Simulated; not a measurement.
System LaGa₂ (space group P6/mmm, No. 191); source of the atomic positions: coordinates from a relaxation with the program, DFT, PAW plane waves, pbe; the starting structure was generated, so it need not be a known form of this composition.

```
Ga La
1.0
     4.32652    0.00000    0.00000
    -2.16326    3.74688    0.00000
     0.00000    0.00000    4.46879
Ga La
2 1
Direct
  0.33333 0.66667 0.50000
  0.66667 0.33333 0.50000
  0.00000 0.00000 0.00000
```

Bonds are taken as Ga–Ga below 2.8 Å; La is left out of the net, as the electropositive filling of the structure. Simplification: prune 0- and 1-connected atoms, fold 2-connected ones into links.

Derive the underlying net.

The result is a uninodal 3-connected, two-periodic (layers) net: Ga is a 3-connected node. It is the hcb net, known from graphene. The layers lie parallel to (001).

```csv
node,links,point symbol,coordination sequence
Ga,3,6^3,3 6 9 12
```

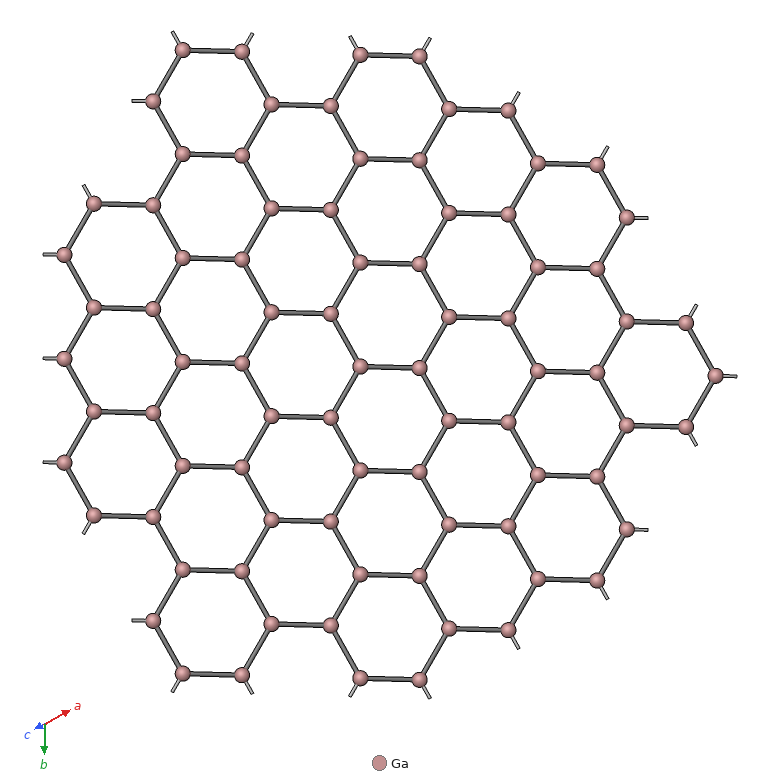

Nodes are coloured by element. One layer is drawn. Edges to nodes outside the piece are drawn as stubs.

Time and hardware: the run behind this (3 atoms in its input) took 14 s on 2 threads of Arm Neoverse V2. Command: `dft run input.yaml --threads 2 --pin off --max-ram 3584MiB --backend cpu --events-out ev --progress --plain --runs-dir out`. The host was shared, so the time is rough. The program was a development build.
